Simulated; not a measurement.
This input was run:

```
crystal:
  lattice:
    - [0.0, 3.2612575304, 3.2612575304]
    - [3.2612575304, 0.0, 3.2612575304]
    - [3.2612575304, 3.2612575304, 0.0]
  atoms:
    - { symbol: Ba, position: [0.0, 0.0, 0.0] }
    - { symbol: S, position: [0.5, 0.5, 0.5] }
kpoints:
  mp_grid: { grid: [8, 8, 8] }
  band_path:
    path:
      - [0.0, 0.0, 0.0]
      - [0.5, 0.0, 0.5]
      - [0.625, 0.25, 0.625]
      - [0.375, 0.375, 0.75]
      - [0.5, 0.5, 0.5]
      - [0.5, 0.25, 0.75]
    npoints: 1
hamiltonian:
  xc: pbe
scf:
  occupations: { method: fermi_dirac, width: 0.02 }
  n_extra_bands: 4
output:
  forces: true
  stress: true
  eigenvalues: true
```

Predict the main features of the density of states.

There is a gap; over the k points computed it is 2.29 eV (indirect; the smallest direct gap is 2.43 eV). The upper group of valence states starts about 1.7 eV under the valence-band top, with a gap beneath it; it holds about 6 electrons a cell. Within the window shown, the tallest peak of the filled states lies 0.6 eV under the valence-band top, at about 6.6 states per eV and cell.

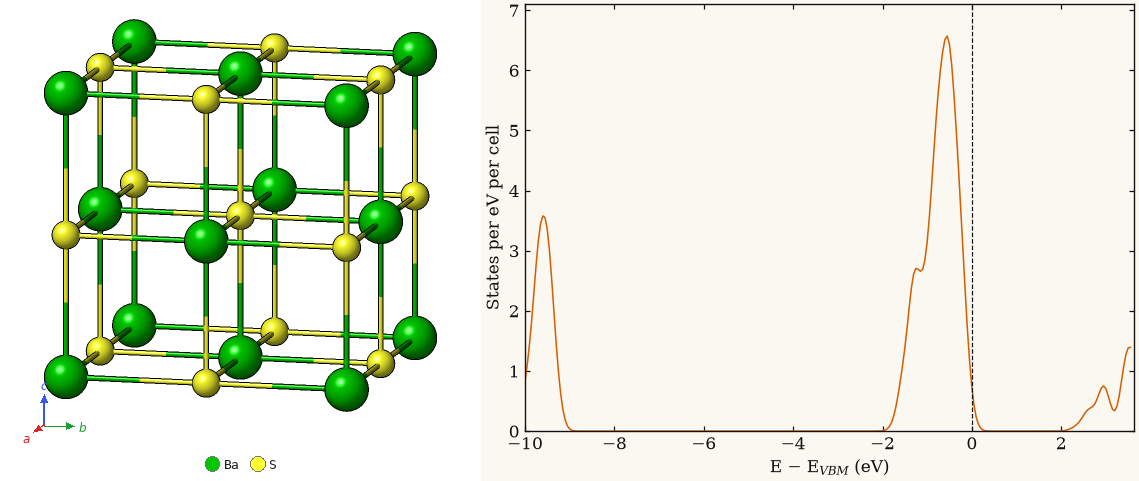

Density of states, beside the structure. Energies are counted from the top of the valence band. The curve is built from the levels of the k mesh with Gaussians 0.3 eV wide, which also blur the band edges.

The PBE single point behind this (2 atoms in its input) took 0.92 s of wall time on 4 threads (processor not recorded). The program was a development build.
